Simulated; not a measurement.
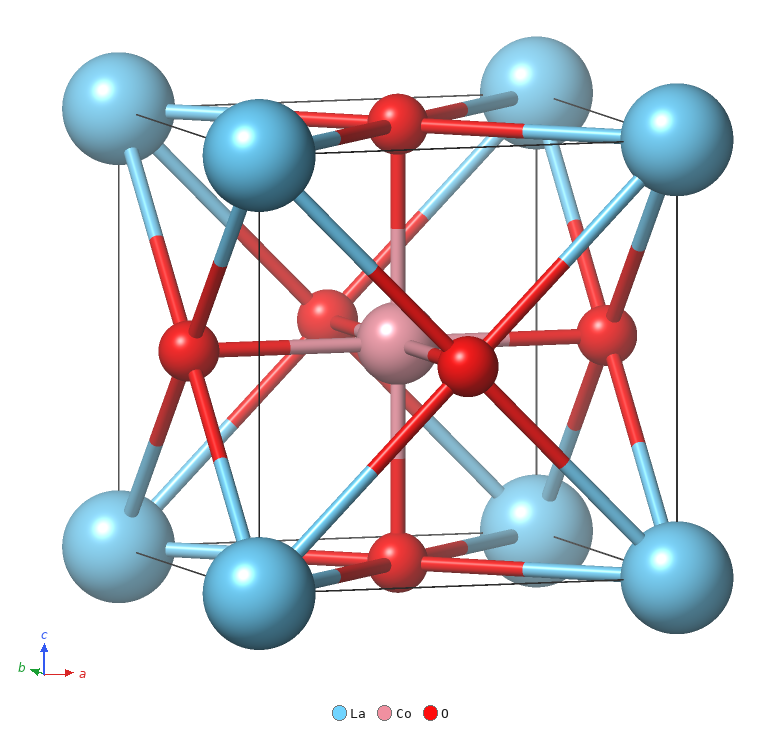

Ball-and-stick drawing of the structure, looking slightly off an axis. The edges of the conventional unit cell are marked.

LaCoO3, cubic perovskite, space group Pm-3m (No. 221), a = 3.837 Å, b = 3.837 Å, c = 3.837 Å, α = 90.00°, β = 90.00°, γ = 90.00°. The initial geometry was a structure type known for this compound. Earlier steps of the study may have refined or changed the cell and positions. It was run through an electronic-structure code as a DFT input.

This one geometry was computed with an electronic-structure code (DFT, plane waves, PAW) at four levels of theory: PBE, PBE with spin-orbit coupling, PBEsol and LDA.

Q: Which level gives the highest pressure at this volume, and what does that say about its equilibrium volume?

A: Highest: PBE (0.0 GPa) and PBE with spin-orbit coupling (0.0 GPa), which points to the largest equilibrium volume. Lowest, with the smallest volume: LDA (-14.0 GPa). Levels within 0.5 GPa of each other can't be told apart.

Q: How does the band gap change with the level of theory?

A: All levels give a metal.

Q: Collect the results in a table.

A:
| level | cutoff (eV) | k-mesh of the run's cell | gap (eV) | pressure (GPa) | absolute moment (μB/atom) |
| --- | --- | --- | --- | --- | --- |
| PBE | 420 | 8×8×8 | metal | 0.0 | 0.34 |
| PBE with spin-orbit coupling | 420 | 8×8×8 | metal | 0.0 | 0.34 |
| PBEsol | 420 | 8×8×8 | metal | -8.0 | 0.34 |
| LDA | 420 | 8×8×8 | metal | -14.0 | 0.33 |

Gaps are taken on the k-mesh, the band path or extra points of each run.

Wall time of the runs with 5 atoms in the input: PBEsol single point, 2.6 s; LDA single point, 3 s; PBE single point, 9.6 s; PBE single point with spin-orbit coupling, 51 s. They ran on 4 threads of Arm Neoverse V2. Launch command: `dft run input.yaml --threads 4 --pin off --max-ram 8192MiB --backend cpu --events-out ev --progress --plain --runs-dir out`. The times give a sense of scale, and aren't a controlled comparison. The hosts were shared, so the times are rough. The program was a development build.
